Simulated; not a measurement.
## Two runs on Ga$_{3}$N$_{2}$

System: Ga$_{3}$N$_{2}$ (R-3m, 5 atoms in the cell).
Method of the first run: DFT PBE, scalar-relativistic, plane waves, PAW, spin-polarised.

The structure was made by swapping elements on the sites of another compound; it need not be a known phase. Text and figures count atoms from 1; the logs count them from 0 in places.

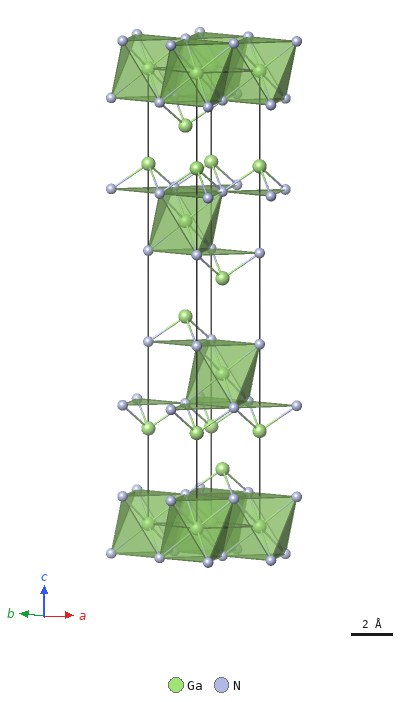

Figure 1. The structure as given in the input (polyhedral view of the cell 3 times as large as that of the calculation, set on its symmetry axes, seen at an oblique angle; polyhedra are completed across the faces of the cell).

Input file, the first run:
```yaml
crystal:
  lattice:
    - [1.6160857527, 0.9330475444, 7.4913772325]
    - [-1.6160857527, 0.9330475444, 7.4913772325]
    - [0.0, -1.8660950887, 7.4913772325]
  atoms:
    - { symbol: Ga, position: [0.0, 0.0, 0.0] }
    - { symbol: Ga, position: [0.2095, 0.2095, 0.2095] }
    - { symbol: Ga, position: [0.7905, 0.7905, 0.7905] }
    - { symbol: "N", position: [0.4, 0.4, 0.4], spin: 1.0 }
    - { symbol: "N", position: [0.6, 0.6, 0.6], spin: 1.0 }
basis:
  ecutwfc: 420
kpoints:
  mp_grid: { grid: [6, 6, 6] }
hamiltonian:
  xc: pbe
scf:
  occupations: { method: gaussian, width: 0.1 }
  lower_state_search: "off"
output:
  forces: true
  stress: true
  eigenvalues: true
  populations: true
magnetization:
  spin_polarized: true
```

Command:
```bash
dft run input.yaml --threads 1 --pin off --max-ram 2560MiB --backend cpu --events-out ev --progress --plain --runs-dir out
```

Hardware: 1 thread of Intel Xeon (Granite Rapids), 192 GiB of memory available, shared host.

Output, shortened to warnings, some set-up lines, iterations and results (the first run):
```
WARN: the starting moments were not kept: the SCF closed with an absolute magnetisation of 1.1e-5 μB, where they sum to 2 μB in size (2 sites). That is at most 0.1 of that sum. Measured as dr2_m measures the in/out step, that magnetisation stands 1.6e-11 eV from none, at or under the dr2_threshold of 1.0e-7 eV: it is no larger than a step whose dr2_m would equal this threshold. The system may …
Basis set: ecut = 420 eV, 1333 PW (Γ), FFT grids on a1−a3, a2−a3, a3, exchange–correlation on 48×48×108 points (8 copies of the dense FFT grid, shifted against one another)
Symmetry: 12 space group operations
k-points: 32 of 216
Initial density: superposition of atomic densities (chi_scale 0.1, normalization cell, long waves kept (reshape's long-wave potential 0.76 eV rms))
[...]
SCF iter   1: F=—  HF=-12116.068123 eV  |F-HF|=—  |Δ(HF+E_count)|=         —  Δρ=4.17e-2 (↑4.17e-2 ↓4.02e-2)  dr2=6.17e0  dr2_m=5.18e-1  M=0.297 μB ∫|m|=0.794 μB  β_m=0.30  …
SCF iter   2: F=—  HF=-12115.506151 eV  |F-HF|=—  |Δ(HF+E_count)|=   5.62e-1  Δρ=3.28e-2 (↑2.99e-2 ↓3.28e-2)  dr2=1.89e0  dr2_m=3.64e-1  M=0.205 μB ∫|m|=0.590 μB  β_m=0.30  …
SCF iter   3: F=—  HF=-12115.274662 eV  |F-HF|=—  |Δ(HF+E_count)|=   2.31e-1  Δρ=2.09e-2 (↑2.09e-2 ↓2.06e-2)  dr2=9.15e-2  dr2_m=2.32e-1  M=0.169 μB ∫|m|=0.464 μB  β_m=0.30  …
SCF iter   4: F=—  HF=-12115.339805 eV  |F-HF|=—  |Δ(HF+E_count)|=   6.51e-2  Δρ=1.60e-2 (↑1.60e-2 ↓1.53e-2)  dr2=4.82e-2  dr2_m=1.41e-1  M=0.137 μB ∫|m|=0.383 μB  β_m=0.30  …
SCF iter   5: F=—  HF=-12115.380922 eV  |F-HF|=—  |Δ(HF+E_count)|=   4.11e-2  Δρ=1.18e-2 (↑1.18e-2 ↓1.17e-2)  dr2=1.43e-3  dr2_m=8.49e-2  M=0.113 μB ∫|m|=0.319 μB  β_m=0.30  …
[... 6 lines ...]
SCF iter  12: F=-12115.445407 eV  HF=-12115.445407 eV  |F-HF|=1.22e-9  |Δ(HF+E_count)|=   7.49e-6  Δρ=8.71e-6 (↑7.75e-6 ↓8.71e-6)  dr2=7.77e-8  dr2_m=3.45e-8  M=0.000 μB …
SCF iter  13: F=-12115.445407 eV  HF=-12115.445407 eV  |F-HF|=8.68e-8  |Δ(HF+E_count)|=   1.03e-7  Δρ=4.68e-6 (↑3.91e-6 ↓4.68e-6)  dr2=3.35e-8  dr2_m=1.38e-9  M=0.000 μB …
SCF iter  14: F=-12115.445407 eV  HF=-12115.445407 eV  |F-HF|=5.64e-9  |Δ(HF+E_count)|=   2.96e-8  Δρ=1.39e-6 (↑1.39e-6 ↓1.27e-6)  dr2=1.02e-8  dr2_m=2.85e-10  M=0.000 μB …
SCF iter  15: F=-12115.445407 eV  HF=-12115.445407 eV  |F-HF|=1.48e-9  |Δ(HF+E_count)|=  1.09e-11  Δρ=9.52e-7 (↑9.52e-7 ↓7.24e-7)  dr2=2.43e-9  dr2_m=3.29e-11  M=-0.000 μB …
SCF 1 converged in 15 iterations: F = -12115.445407 eV  dr2 = 2.43e-9
SCF converged after 15 iterations
Magnetization: -0.0000 μB (24.5000 up, 24.5000 down)
Absolute magnetization: 0.0000 μB (∫|ρ↑−ρ↓|, with the PAW one-centre terms)
Spin contamination: 0.0000 ħ² per cell (⟨S²⟩ above its minimum at these occupations)
Per-site moments (μB) at R_I (Å): [(5.070031393702144e-7, 0.987172071419308), (-2.743064875751466e-7, 0.9345604137209412), (-2.743064875997151e-7, 0.9345604137209409), (-2.3079872816452812e-6, 0.9345604137209409), (-2.307987281611919e-6, 0.9345604137209412)]
Free energy (F): -12115.445407 eV
Harris-Foulkes:  -12115.445407 eV  (|F-HF|=1.48e-9)
Internal energy: -12115.439845 eV  (E = F + TS)
E sigma→0 (E₀):  -12115.442626 eV
Entropy (-TS):   -0.005562 eV (-1.112 meV/atom)
Fermi energy:    9.663533 eV
--- Per-component energies (eV) ---
  E_band       = -77.229858
  E_kinetic    = 590.711450
  E_local      = -5570.200270  (includes V_loc(G=0)·N_el)
  E_nonlocal   = 1370.429197
  E_hartree    = 2565.674359
  E_xc         = -321.254825
  E_vxc        = -318.691043  (∫ρ·V_xc dr)
  E_paw        = -6225.335436  (= ΣΔE_a)
  E_vpaw       = -1280.827067  (= ΣTr[D̂ρ^β])
  E_aug_tail   = -0.000160  (compensation charges beyond the density's cutoff)
  E_ewald      = -4525.464160
  E_smearing   = -0.005562  (= −TS)
  E_closure    = 0.000000  (closes the sum)
  Σ components = -12115.445407   (vs F -12115.445407, Δ=0.00e0)
--- Forces (eV/Å), atoms counted from 1 ---
  atom   1  Ga    -0.00000000     0.00000000     0.00000000
  atom   2  Ga     0.00000000     0.00000000     2.39119426
  atom   3  Ga    -0.00000000    -0.00000000    -2.39119426
  atom   4  N      0.00000000    -0.00000000    -0.39255350
  atom   5  N     -0.00000000     0.00000000     0.39255350
  max |Σ_I F_I| component: 9.25e-18 eV/Å
--- Stress (GPa, compression-positive) ---
      -12.064407      -0.000000       0.000000
       -0.000000     -12.064407      -0.000000
        0.000000      -0.000000     -23.902966
  P = ⅓ Tr σ = -16.0106 GPa (-160.106 kbar)
--- Löwdin populations: 5 sites ---
  site symbol       q [e]    m [muB]
     0     Ga     12.3454     0.0000
     1     Ga     12.6394    -0.0000
     2     Ga     12.6394    -0.0000
     3      N      5.6425    -0.0000
     4      N      5.6425    -0.0000
  spilling = 0.001850 (of n_electrons = 49.000000)
```

The input of the second run differs as follows (lines with − go, lines with + come):
```diff
-    - { symbol: "N", position: [0.4, 0.4, 0.4], spin: 1.0 }
-    - { symbol: "N", position: [0.6, 0.6, 0.6], spin: 1.0 }
+    - { symbol: "N", position: [0.4, 0.4, 0.4] }
+    - { symbol: "N", position: [0.6, 0.6, 0.6] }
-  populations: true
-magnetization:
-  spin_polarized: true
```

How does the second run compare with the first run?

The energy is the same within 0.01 meV per atom. The SCF takes 6 iterations against 15. The two runs start from different initial densities, which also moves the count.

Output, shortened to warnings, some set-up lines, iterations and results (the second run):
```
Basis set: ecut = 420 eV, 1333 PW (Γ), FFT grids on a1−a3, a2−a3, a3, exchange–correlation on 48×48×108 points (8 copies of the dense FFT grid, shifted against one another)
Symmetry: 12 space group operations
k-points: 32 of 216
Initial density: superposition of atomic densities (neutral atoms: chi_scale 0, normalization atom), corrected by the library's trained network
[...]
SCF iter   1: F=—  HF=-12115.445277 eV  |F-HF|=—  |Δ(HF+E_count)|=         —  Δρ=2.12e-3  dr2=2.23e-3  ethr=1.77e-3  ⟨swp⟩=5.1  Hψ=3456  notcnv=0
SCF iter   2: F=—  HF=-12115.445390 eV  |F-HF|=—  |Δ(HF+E_count)|=   1.14e-4  Δρ=1.13e-3  dr2=6.93e-4  ethr=4.55e-6  ⟨swp⟩=1.9  Hψ=1469  notcnv=0
SCF iter   3: F=—  HF=-12115.445410 eV  |F-HF|=—  |Δ(HF+E_count)|=   1.95e-5  Δρ=2.20e-4  dr2=3.69e-5  ethr=1.41e-6  ⟨swp⟩=3.0  Hψ=1736  notcnv=0
SCF iter   4: F=—  HF=-12115.445407 eV  |F-HF|=—  |Δ(HF+E_count)|=   2.91e-6  Δρ=1.25e-4  dr2=7.23e-6  ethr=7.53e-8  ⟨swp⟩=2.0  Hψ=1629  notcnv=0
SCF iter   5: F=—  HF=-12115.445407 eV  |F-HF|=—  |Δ(HF+E_count)|=   1.03e-8  Δρ=4.07e-5  dr2=9.15e-7  ethr=1.48e-8  ⟨swp⟩=2.0  Hψ=1604  notcnv=0
SCF iter   6: F=-12115.445407 eV  HF=-12115.445407 eV  |F-HF|=5.81e-9  |Δ(HF+E_count)|=   4.03e-7  Δρ=7.70e-6  dr2=3.51e-8  ethr=2.04e-10  ⟨swp⟩=3.6  Hψ=3907  notcnv=0
SCF 1 converged in 6 iterations: F = -12115.445407 eV  dr2 = 3.51e-8
SCF converged after 6 iterations
Free energy (F): -12115.445407 eV
Harris-Foulkes:  -12115.445407 eV  (|F-HF|=5.81e-9)
Internal energy: -12115.439845 eV  (E = F + TS)
E sigma→0 (E₀):  -12115.442626 eV
Entropy (-TS):   -0.005562 eV (-1.112 meV/atom)
Fermi energy:    9.663552 eV
--- Per-component energies (eV) ---
  E_band       = -77.228780
  E_kinetic    = 590.710603
  E_local      = -5570.198044  (includes V_loc(G=0)·N_el)
  E_nonlocal   = 1370.428623
  E_hartree    = 2565.673179
  E_xc         = -321.254781
  E_vxc        = -318.690986  (∫ρ·V_xc dr)
  E_paw        = -6225.335105  (= ΣΔE_a)
  E_vpaw       = -1280.826073  (= ΣTr[D̂ρ^β])
  E_aug_tail   = -0.000160  (compensation charges beyond the density's cutoff)
  E_ewald      = -4525.464160
  E_smearing   = -0.005562  (= −TS)
  E_closure    = -0.000000  (closes the sum)
  Σ components = -12115.445407   (vs F -12115.445407, Δ=0.00e0)
--- Forces (eV/Å), atoms counted from 1 ---
  atom   1  Ga    -0.00000000     0.00000000    -0.00000000
  atom   2  Ga     0.00000000     0.00000000     2.39113541
  atom   3  Ga    -0.00000000    -0.00000000    -2.39113541
  atom   4  N      0.00000000    -0.00000000    -0.39254558
  atom   5  N     -0.00000000     0.00000000     0.39254558
  max |Σ_I F_I| component: 5.55e-17 eV/Å
--- Stress (GPa, compression-positive) ---
      -12.064090      -0.000000       0.000000
       -0.000000     -12.064090      -0.000000
        0.000000      -0.000000     -23.902752
  P = ⅓ Tr σ = -16.0103 GPa (-160.103 kbar)
```

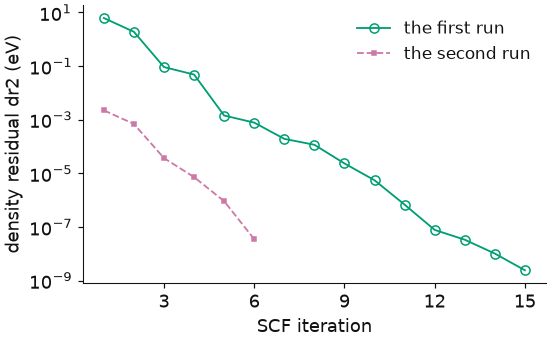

Figure 2. Convergence of the two runs: density residual dr2 against the SCF iteration. The first run takes 15 iterations in all, and the second run takes 6.

The two runs side by side:

| quantity | the first run | the second run |
| --- | --- | --- |
| outcome | converged | converged |
| free energy per atom (eV) | −2423.0891 | −2423.0891 |
| energy per atom, smearing taken to zero (eV) | −2423.0885 | −2423.0885 |
| gap on the mesh (eV) | 0.00 | 0.00 |
| net moment of the cell (μB) | 0.00 | – |
| absolute moment of the cell (μB) | 0.00 | – |
| pressure (GPa) | −16.01 | −16.01 |
| largest force (eV/Å) | 2.391 | 2.391 |
| SCF iterations | 15 | 6 |
| irreducible k-points | 32 | 32 |
| plane waves at Γ | 1333 | 1333 |
| wall time (shared host) | 6.8 s | 1.6 s |

For the first run: Warnings: starting moments were lost or changed. For the second run: The cell holds an odd number of electrons but the run has no spin polarisation.
